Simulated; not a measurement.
# SnTe: what the fields show

```cif
data_structure
_symmetry_space_group_name_H-M 'P 1'
_symmetry_Int_Tables_number 1
_cell_length_a 12.0813
_cell_length_b 4.4313
_cell_length_c 4.5842
_cell_angle_alpha 90.000
_cell_angle_beta 90.000
_cell_angle_gamma 90.000
_cell_volume 245.42
loop_
_atom_site_label
_atom_site_type_symbol
_atom_site_fract_x
_atom_site_fract_y
_atom_site_fract_z
_atom_site_occupancy
Sn1 Sn 0.61602 0.75000 0.42942 1
Sn2 Sn 0.88398 0.25000 0.92942 1
Sn3 Sn 0.38398 0.25000 0.57058 1
Sn4 Sn 0.11602 0.75000 0.07058 1
Te1 Te 0.13959 0.25000 0.51571 1
Te2 Te 0.63959 0.25000 0.98429 1
Te3 Te 0.36041 0.75000 0.01571 1
Te4 Te 0.86041 0.75000 0.48429 1
```

Space group Pnma; a generated structure, not necessarily the stable one.

These are results of DFT PBE+D3(BJ), spin-orbit coupling, plane waves, PAW, not measurements.

Core electrons are frozen (PAW), and the valence fields are smoothed inside the atomic spheres.

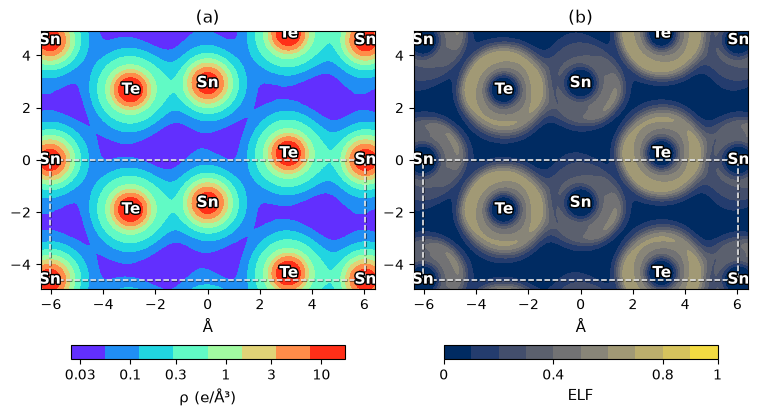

Figure 1. (a) valence pseudo-density; (b) ELF on the (010) plane of the conventional cell.

Q: Interpret the plot.

A: Atoms in the plane: Sn and Te. Sn–Te (2.96 Å): ρ is about 0.31 e/Å³ halfway; the ELF peaks at about 0.70 in the valence shell of Te, 1.3 Å from its nucleus, and is about 0.60 at the midpoint. Between the atoms the lowest density in this plane is 0.02 e/Å³.

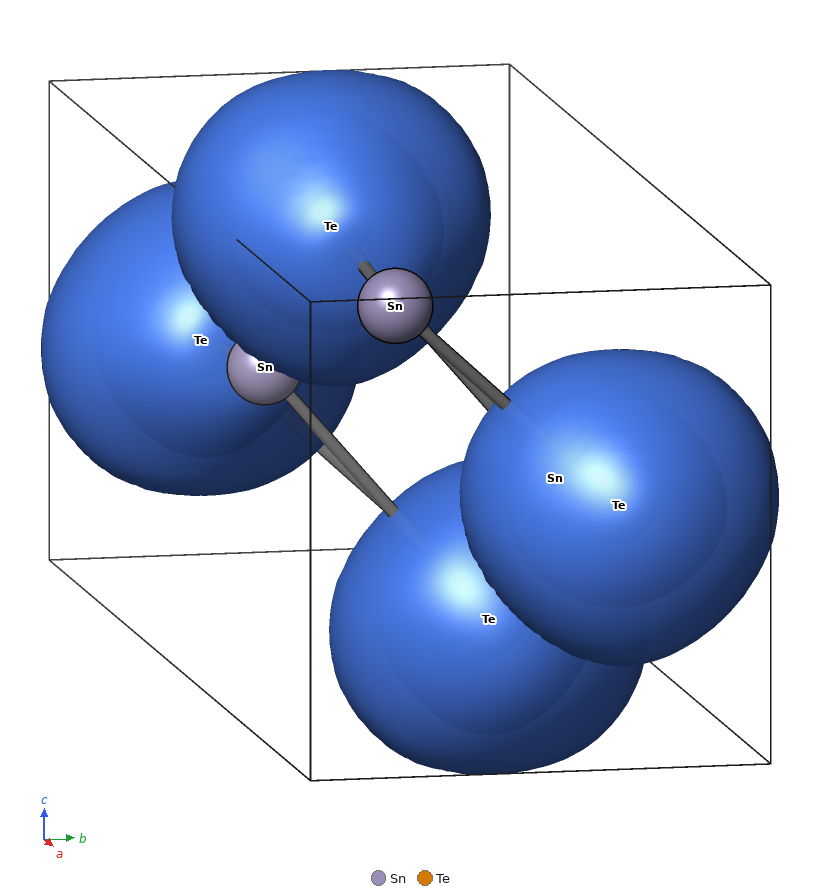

Figure 2. Isosurface of the electron localisation function at 0.55 (blue), seen slightly off an axis. Core shells and regions of very low density are left out. Sticks mark near contacts.

Q: What do the ELF domains correspond to?

A: The surface consists of four regions on Te in which the atom's valence shell and bonds are merged, counted in one cell of 8 atoms. Any copies at cell faces, edges or corners count once. Along the contacts the grid gives the following. Sn–Te (3.03 Å): the ELF peaks at about 0.70 in the valence shell of Te, 1.3 Å from its nucleus, and is about 0.55 at the midpoint.

Q: Does the calculation give a band gap?

A: It has no gap at the Fermi level in this calculation.

Run time: the run behind this (8 atoms in its input) took 5.6 min of wall time on 4 threads of Intel Xeon at 2.5 GHz (Skylake/Cascade Lake), with a peak memory of 4.3 GiB. Launch command: `dft run input.yaml --threads 4 --pin off --max-ram 10240MiB --backend cpu --events-out ev --progress --plain --runs-dir out`. The host was shared, so the time is rough. The program was a development build.
